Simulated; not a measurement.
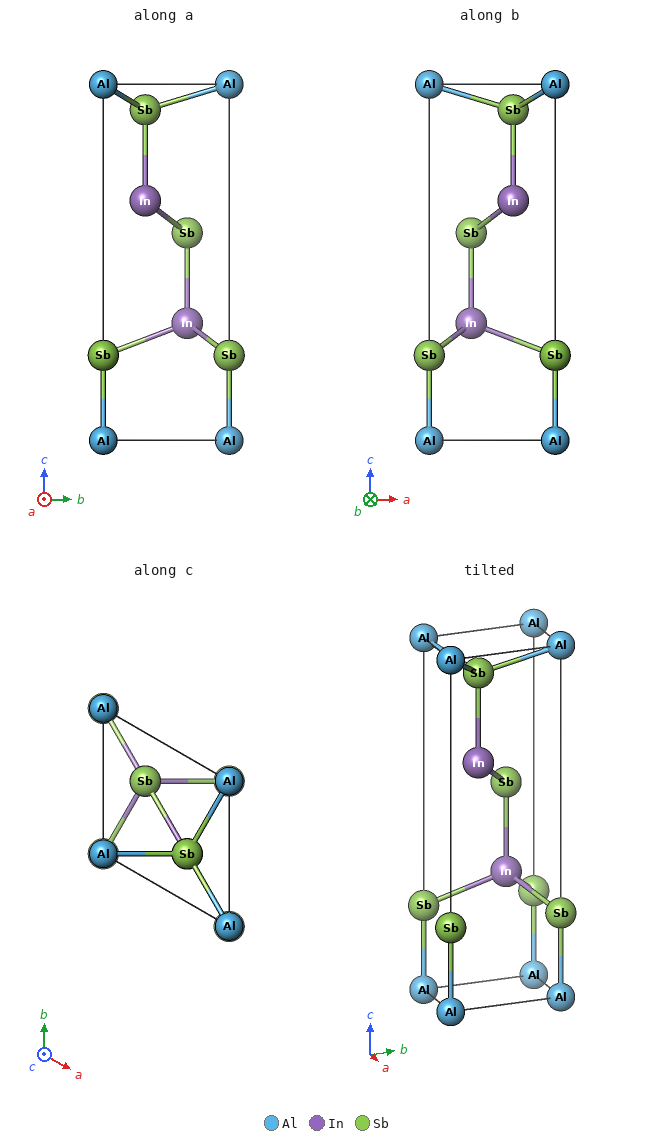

Ball-and-stick drawing of the structure, looking along the a axis, along the b axis, along the c axis and slightly off an axis. The parallelepiped is the conventional unit cell.

Lattice parameters: a = 4.5965 Å, b = 4.5965 Å, c = 11.2614 Å, α = 90.000°, β = 90.000°, γ = 120.000°.

> Reconstruct the structure as a CIF in P1 with every atom of the cell, with free fractional coordinates to two decimals.

```cif
data_structure
_symmetry_space_group_name_H-M 'P 1'
_symmetry_Int_Tables_number 1
_cell_length_a 4.5965
_cell_length_b 4.5965
_cell_length_c 11.2614
_cell_angle_alpha 90.000
_cell_angle_beta 90.000
_cell_angle_gamma 120.000
_cell_volume 206.06
loop_
_atom_site_label
_atom_site_type_symbol
_atom_site_fract_x
_atom_site_fract_y
_atom_site_fract_z
_atom_site_occupancy
Al1 Al 0.00 0.00 0.00 1
In1 In 0.6667 0.3333 0.67 1
In2 In 0.3333 0.6667 0.33 1
Sb1 Sb 0.6667 0.3333 0.93 1
Sb2 Sb 0.3333 0.6667 0.58 1
Sb3 Sb 0.00 0.00 0.24 1
```

The cell started as a structure type filled with these elements by a generator (whether the compound takes this form wasn't checked). Relaxation method: unnamed code, DFT, PBE, plane waves, PAW.

Timing: the PBE relaxation behind this (6 atoms in its input) took 13 s (wall time) on 4 threads of Intel Xeon Platinum 8488C (Sapphire Rapids), with a peak memory of 0.68 GiB. Launch command: `dft run input.yaml --threads 4 --pin off --max-ram 6451MiB --backend cpu --events-out ev --progress --plain --runs-dir out`. The host was shared, so the time is rough. The program was a development build.
